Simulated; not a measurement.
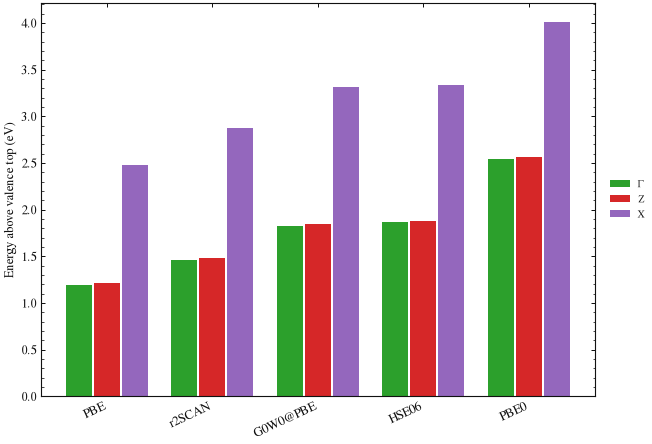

Lowest conduction level at each named k point, counted from the valence-band top at Γ, by several methods on one cell of chalcopyrite-type BeSiP₂, space group I-42d (No. 122), 8 atoms in the primitive cell, relaxed with r2SCAN; a = 5.117 Å, c = 10.199 Å (tetragonal axes). All runs are without spin-orbit coupling and carry no moments. In reduced coordinates of the cell that was run, Z is (0.5, 0.5, −0.5) and X is (0, 0, 0.5).

Does G0W0@PBE shift these levels rigidly from PBE?

The shifts are +0.63 eV at Γ, +0.63 eV at Z and +0.83 eV at X: a spread of 0.20 eV on a mean of 0.70 eV, so one shift describes them only roughly.

How do the methods rank at Γ?

From low to high: PBE 1.19, r2SCAN 1.46, G0W0@PBE 1.82, HSE06 1.87, PBE0 2.54 eV. Too close to rank are G0W0@PBE against HSE06.

| method | program | Γ (eV) | Z (eV) | X (eV) |
| --- | --- | --- | --- | --- |
| PBE | unnamed code | 1.19 | 1.21 | 2.48 |
| r2SCAN | unnamed code | 1.46 | 1.48 | 2.87 |
| G0W0@PBE | unnamed code | 1.82 | 1.84 | 3.31 |
| HSE06 | unnamed code | 1.87 | 1.88 | 3.33 |
| PBE0 | unnamed code | 2.54 | 2.56 | 4.01 |

Settings. PBE: built-in PAW set, 8×8×8 k mesh, 420 eV cutoff, Fermi-Dirac smearing of 0.02 eV. r2SCAN: built-in PAW set, 8×8×8 k mesh, 500 eV cutoff, fixed occupations. G0W0@PBE: PBE, built-in PAW set, 4×4×4 k mesh, 420 eV cutoff, fixed occupations, G0W0 with empty bands 398, screening cutoff 120 eV and frequency treatment contour deformation. HSE06: built-in PAW set, 4×4×4 k mesh, 420 eV cutoff, fixed occupations. PBE0: built-in PAW set, 4×4×4 k mesh, 420 eV cutoff, fixed occupations.

The cell was built by a generator and needn't be a form met in nature. r2SCAN, HSE06 and PBE0: the PAW data sets were made with another functional. LDA, GGA and most meta-GGA functionals understate gaps. HSE06 and PBE0: the k mesh is coarse, so the values aren't converged, least of all with exact exchange. G0W0@PBE: the k mesh is coarse, so the values aren't converged. The GW values are at finite bands, cutoffs and mesh, short of the basis limit.
